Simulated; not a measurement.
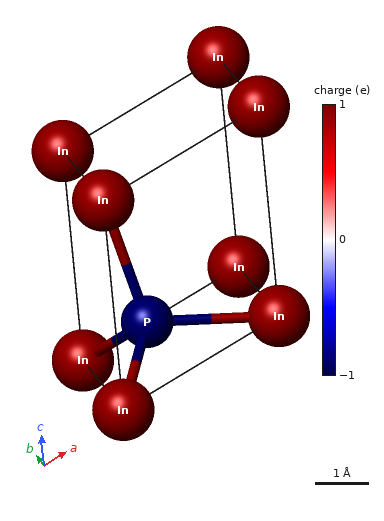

The figure gives a ball-and-stick picture of the atoms, viewed slightly off an axis. Thin lines show the simulation cell, with boundary atoms drawn in all their periodic places. The atoms of this InP cell are coloured by their Bader charge.

Run with DFT, PAW plane waves, PBE and these settings: plane waves up to 420 eV, an 8×8×8 k-point grid, Fermi-Dirac smearing of 0.1 eV, no spin polarisation.

Question: Describe the charge distribution among the elements.

Answer: Most positive: In; most negative: P. Charges: about In +0.9 e; P -0.9 e.

What is drawn is a generated cell, made by putting these elements into a known structure type (the compound may or may not exist in this form); it hasn't been relaxed. It went into a calculation with the program.

The run behind this (2 atoms in its input) took 19 s on one thread (processor not recorded). The program was a development build.
